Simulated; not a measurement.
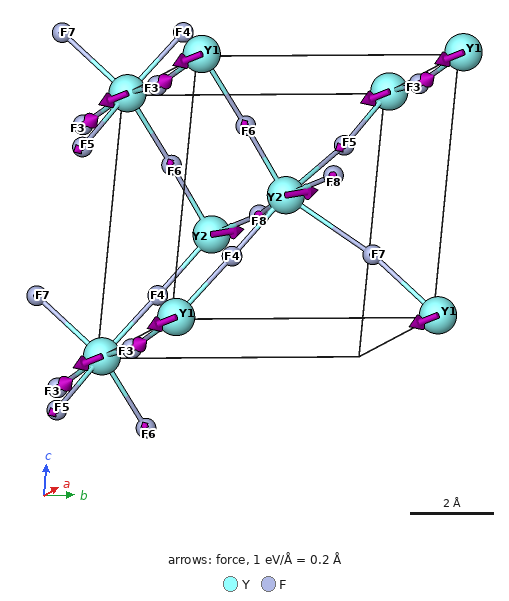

Starting geometry of crystalline YF₃ (a generated structure, set up in P1) (coarse preliminary run) with the computed forces as purple arrows. A ball-and-stick model of the cell of the calculation, reduced to other axes, seen from a free direction. Lengths and directions refer to the drawn axes.

Theory: DFT PBE, scalar-relativistic, plane waves, PAW. (plane-wave cutoff 420 eV; k-point mesh 4 × 4 × 4; occupations gaussian; smearing width 0.1 eV; no spin polarisation; cell and atoms relaxed; force threshold 0.025 eV/Å; at most 60 steps)

Question: Is this structure relaxed? If not, where do the atoms go?

Answer: It isn't relaxed: the largest force vector, on Y2, is 4.70 eV/Å. The final displacements follow the starting forces only in part (cosine between the two patterns 0.33). F8 moves most relative to the cell: 0.58 Å along [2 0 −3]. By element the largest moves are F 0.58 Å, Y 0.32 Å. The drawn cell changes as follows: a 4.450 → 4.247 Å (−4.6 %), b 6.372 → 6.412 Å (+0.6 %), c 6.440 → 6.058 Å (−5.9 %), α 84.5° → 83.4°, β 70.8° → 69.5°, γ 69.9° → 70.7°; the volume changes by −10.0 %. Some distances before and after: Y2–F7 2.558 → 2.189 Å, Y1–F3 2.543 → 2.197 Å, Y2–F5 2.508 → 2.198 Å, Y1–F3 (another image) 1.934 → 2.197 Å. Bond angles that change, for instance: F5–Y2–F8 97.2° → 124.2°, F4–Y2–F8 113.1° → 87.3°, F5–Y1–F6 89.9° → 112.9°. The space group (tolerance 0.01 Å) goes from P1 (No. 1) to Fdd2 (No. 43). The energy falls by 202 meV per atom in 10 accepted moves (12 points after the start). The largest force component goes from 4 to 0.0056 eV/Å. Pressure: 3.25 GPa at the start and −0.02 GPa at the end. The SCF was repeated twice at an unchanged geometry on a basis and grid sized afresh for the cell, which shifted the energy by 2.2 meV per atom at most.

Cost: the PBE cell relaxation behind this (8 atoms in its input) took 5.1 min (wall time) on one thread of Arm Neoverse V1, with a peak memory of 0.45 GiB. Command: `dft run input.yaml --threads 1 --pin off --max-ram 2560MiB --backend cpu --events-out ev --progress --plain --runs-dir out`. The host was shared, and the program was a development build.
